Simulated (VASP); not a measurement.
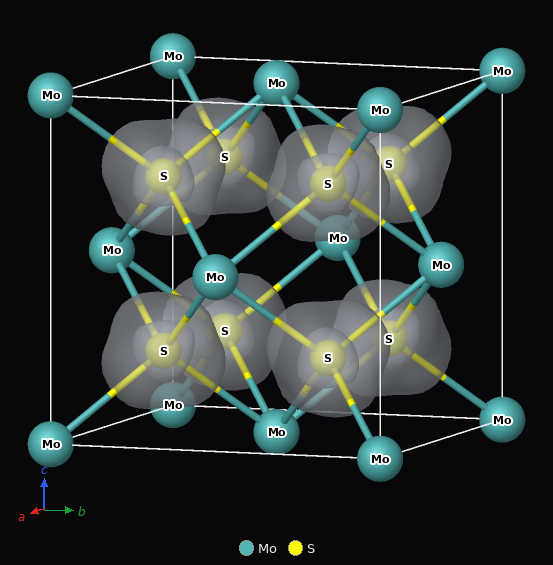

Figure 1: MoS$_{2}$. Isosurface of the ELF at 0.75 (grey), seen slightly off an axis. Core shells and regions of very low density are left out. Sticks mark near contacts.

Space group Fm-3m; a generated structure, not necessarily the stable one; computed pressure about −5 GPa in this cell.

Level of theory: Kohn-Sham DFT of a periodic cell, HSE06, VASP PAW PBE potentials, recommended (VASP).

In a PAW calculation such maps are meaningful between the atoms, not at the nuclei.

Question: Describe the localisation domains.

Answer: The ELF exceeds this value in eight regions wrapped around S (the valence shell of each), counted in one cell of 12 atoms. Regions shared between cells count once.

Values along some short contacts:
Mo–S (2.54 Å): the ELF peaks at about 0.90 in the valence shell of S, 0.8 Å from its nucleus, and is about 0.40 at the midpoint.

The HSE06 single point behind this (3 atoms in its input) took 5.4 min of wall time on one MPI rank of Intel Xeon 6975P-C (Granite Rapids). Launch command: `mpirun -np 1 vasp_std > vasp.out`. The host was shared, so the time is rough.
